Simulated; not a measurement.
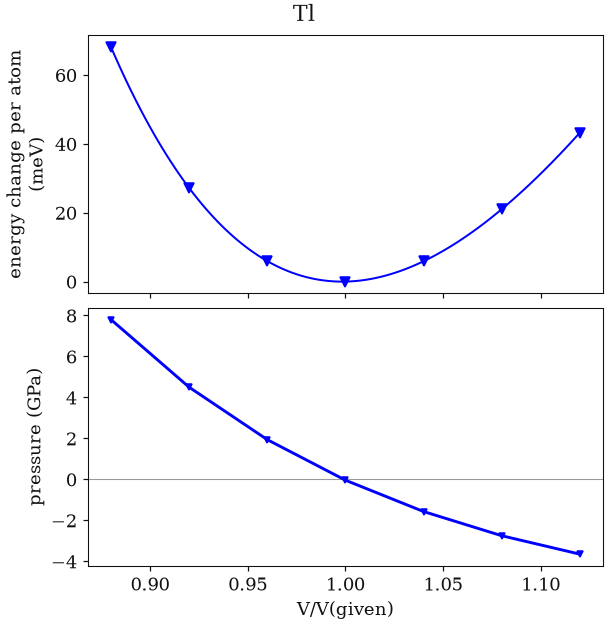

How it was computed, with an electronic-structure code: plane-wave DFT, scalar-relativistic PAW made under PBE with cores redone for the functional, no dispersion; the given relaxed cell is scaled uniformly, energy at zero smearing counts from the unscaled cell, pressure at the given Fermi-Dirac smearing is positive in compression. Level: LDA, no spin polarisation.

- wave cutoff: 420 eV
- smearing width: 0.1 eV
- k mesh: 13×13×13

Cell as given: a = 3.372 Å, b = 3.372 Å, c = 3.372 Å, α = 60.00°, β = 60.00°, γ = 60.00°; 1 atom.

Energy change per atom and pressure against V/V(given) for Tl, space group Fm-3m (No. 225).

V(given) is 27.12 Å³/atom.

A third-order Birch–Murnaghan fit gives V0 = 27.08 Å³/atom, B0 = 43.9 GPa and B′ = 5.3. The energy change per atom is 68.12 meV at V/V(given) 0.88 and 43.24 meV at 1.12; the lowest computed point is at V/V(given) 1.00 (0.00 meV), in a single well. The pressure falls from 7.80 GPa at V/V(given) 0.88 to −3.65 GPa at 1.12, and changes sign near 1.00.

Run times: 7 timed runs behind this took 0.81 to 1.1 s of wall time each (median 0.85 s), on 2 threads of Arm Neoverse V1. Launch command: `dft run input.yaml --threads 2 --pin off --max-ram 5120MiB --backend cpu --events-out ev --progress --plain --runs-dir out`. The hosts were shared with other jobs. The program was a development build.
